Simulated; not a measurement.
Consider TiO.

The calculation's input:

```
crystal:
  lattice:
    - [3.0394839, 0.0, 0.0]
    - [0.0, 3.00939, 0.0]
    - [0.0, 0.0, 3.68042]
  atoms:
    - { symbol: Ti, position: [0.0, 0.0, 0.0] }
    - { symbol: O, position: [0.0, 0.0, 0.5] }
hamiltonian:
  xc: pbe
  pseudopotentials: { kind: paw }
kpoints:
  mp_grid: { grid: [9, 9, 7] }
scf:
  occupations: { method: fermi_dirac, width: 0.05 }
output:
  forces: true
  stress: true
  eigenvalues: true
  write_density: true
  write_potential: true
  elf: true
  volumetric_format: npy
relax:
  f_tol: 0.01
  max_steps: 40
```

Run with:

```sh
dft run input.yaml --threads 2 --pin off --max-ram 5632MiB --backend cpu --events-out ev --progress --plain --runs-dir out
```

Below, planes, directions and counts refer to the conventional cell (a = 3.01 Å, b = 3.04 Å, c = 3.68 Å, α = 90.00°, β = 90.00°, γ = 90.00°).

The fields are those of the relaxed geometry.

Space group Pmmm; a generated structure, not necessarily the stable one.

All numbers below come from an electronic-structure code, Kohn-Sham DFT of a periodic cell, PBE, built-in PAW.

Question: What will maps of the valence pseudo-density and electron localisation function show?

Answer: Ti–O (1.84 Å): the density is about 0.97 e/Å³ at the midpoint; the ELF peaks at about 0.85 in the valence shell of O, 0.6 Å from its nucleus, and is about 0.25 at the midpoint; no shared electron pair shows on this line.

Question: Does the calculation make it a metal, or give it a gap?

Answer: It has no gap at the Fermi level in this calculation; for some compounds with open d or f shells that is a failure of the functional, or of the magnetic order tried, and not a property.

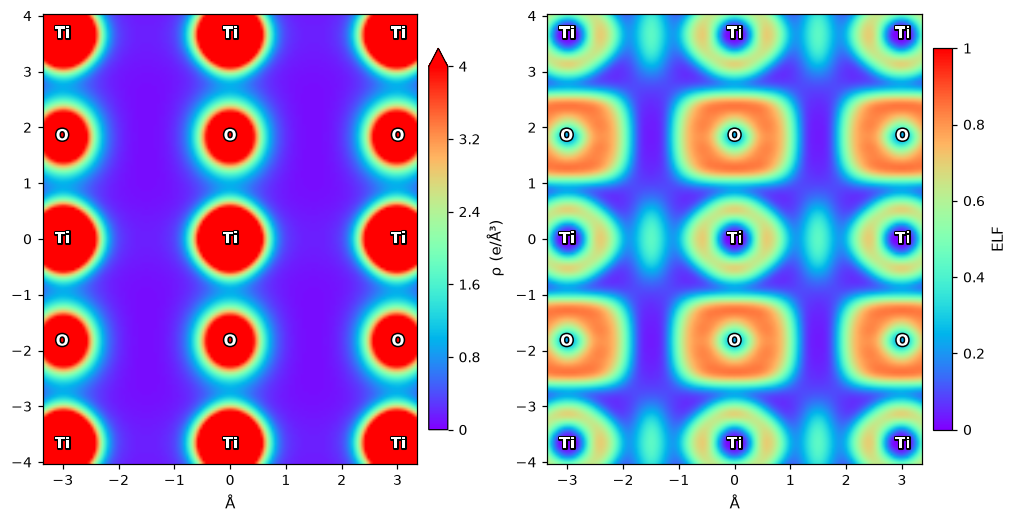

Computed valence pseudo-density and electron localisation function on the (010) plane of the conventional cell, in this order. 

The density is the valence pseudo-density of a PAW calculation; it isn't the true density close to the nuclei.

Run time: the PBE relaxation behind this (2 atoms in its input) took 2.9 s on 2 threads of Intel Xeon at 2.7 GHz, with a peak memory of 0.38 GiB. The host was shared, and the program was a development build.
